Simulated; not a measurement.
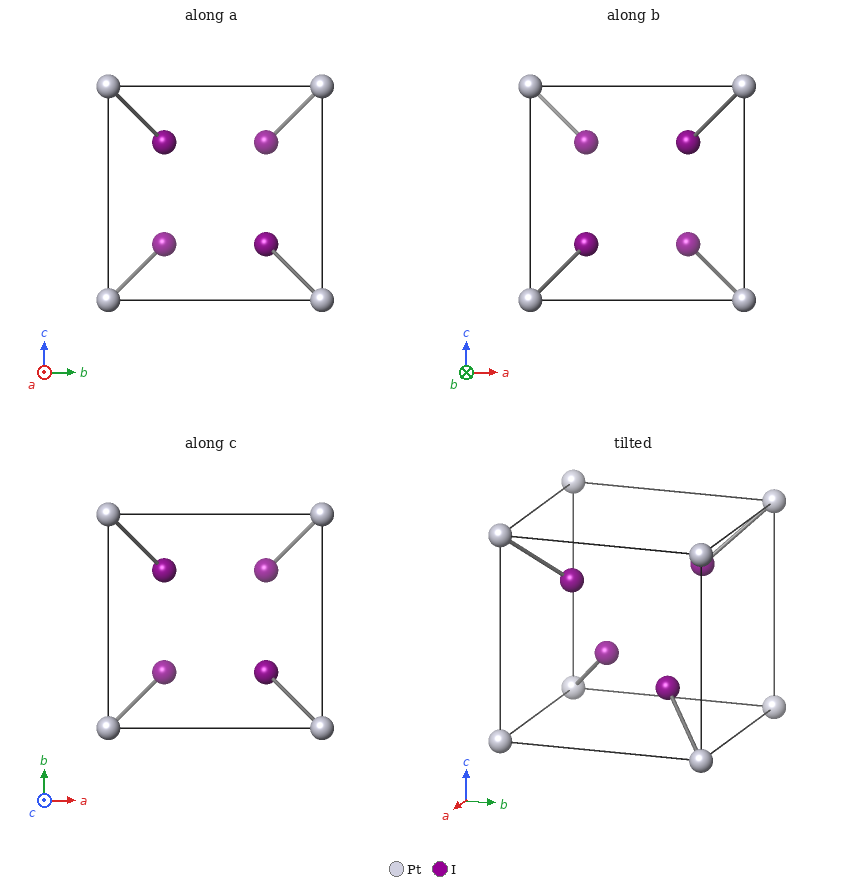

Crystal structure, ball-and-stick style, seen along the a axis, along the b axis, along the c axis and slightly off an axis. The conventional unit cell is drawn as a box.

Lattice parameters: a = 5.7265 Å, b = 5.7265 Å, c = 5.7265 Å, α = 90.000°, β = 90.000°, γ = 90.000°.

Q: Express the structure as a CIF in P1 with every atom of the cell, with free fractional coordinates to two decimals.

A:
```cif
data_structure
_symmetry_space_group_name_H-M 'P 1'
_symmetry_Int_Tables_number 1
_cell_length_a 5.7265
_cell_length_b 5.7265
_cell_length_c 5.7265
_cell_angle_alpha 90.000
_cell_angle_beta 90.000
_cell_angle_gamma 90.000
_cell_volume 187.79
loop_
_atom_site_label
_atom_site_type_symbol
_atom_site_fract_x
_atom_site_fract_y
_atom_site_fract_z
_atom_site_occupancy
Pt1 Pt 0.00 0.00 0.00 1
I1 I 0.26 0.74 0.74 1
I2 I 0.74 0.26 0.74 1
I3 I 0.74 0.74 0.26 1
I4 I 0.26 0.26 0.26 1
```

The model was built from a structure type filled with these elements by a generator (whether the compound takes this form wasn't checked). Cell shown after relaxation with DFT PBE, scalar-relativistic, plane waves, PAW.

Time and hardware: the PBE cell relaxation behind this (5 atoms in its input) took 74 s of wall time on one thread of Intel Xeon Platinum 8259CL (Skylake/Cascade Lake), with a peak memory of 0.62 GiB. The host was shared with other jobs. The program was a development build.
